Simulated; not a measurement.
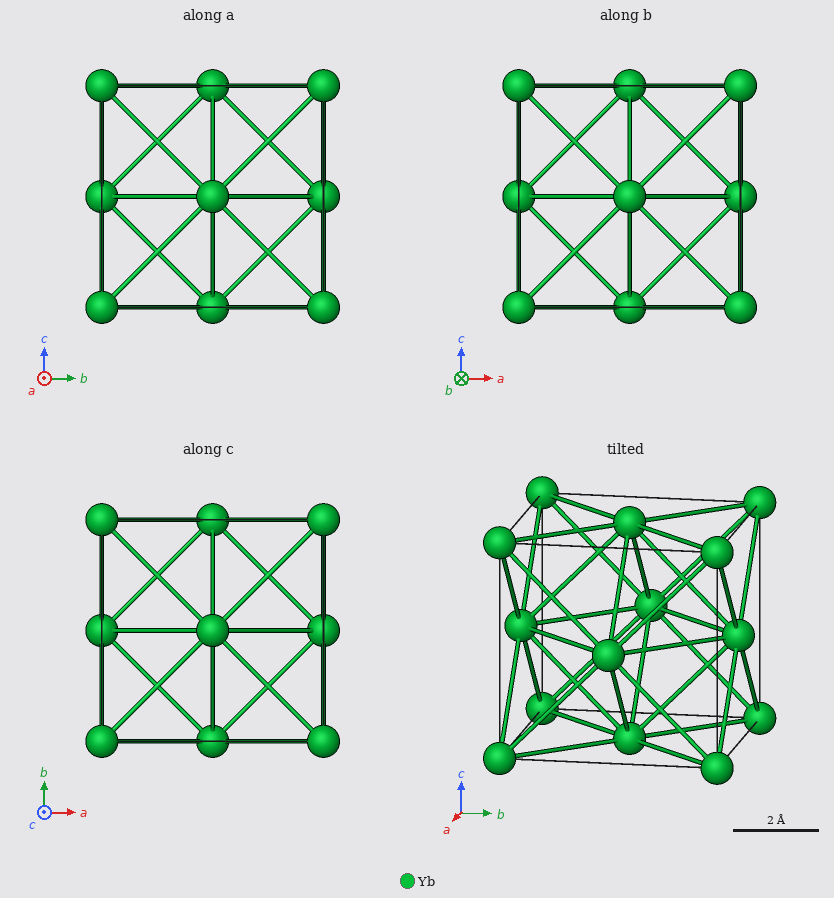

Ball-and-stick drawing of the structure, looking along the a axis, along the b axis, along the c axis and slightly off an axis. The parallelepiped is the conventional unit cell.

Lattice parameters: a = 5.2302 Å, b = 5.2302 Å, c = 5.2302 Å, α = 90.000°, β = 90.000°, γ = 90.000°.

Question: Write down what is shown as a CIF in P1 with every atom of the cell.

Answer:
```cif
data_structure
_symmetry_space_group_name_H-M 'P 1'
_symmetry_Int_Tables_number 1
_cell_length_a 5.2302
_cell_length_b 5.2302
_cell_length_c 5.2302
_cell_angle_alpha 90.000
_cell_angle_beta 90.000
_cell_angle_gamma 90.000
_cell_volume 143.07
loop_
_atom_site_label
_atom_site_type_symbol
_atom_site_fract_x
_atom_site_fract_y
_atom_site_fract_z
_atom_site_occupancy
Yb1 Yb 0.0000 0.0000 0.0000 1
Yb2 Yb 0.0000 0.5000 0.5000 1
Yb3 Yb 0.5000 0.0000 0.5000 1
Yb4 Yb 0.5000 0.5000 0.0000 1
```

The structure comes from the standard structure of this element. The cell was then set to another volume. The program was used for an electronic-structure calculation on it.

Timing: a run of the PBE single point with spin-orbit coupling behind this took 2.3 s (wall time) on 8 threads (processor not recorded). The program was a development build.
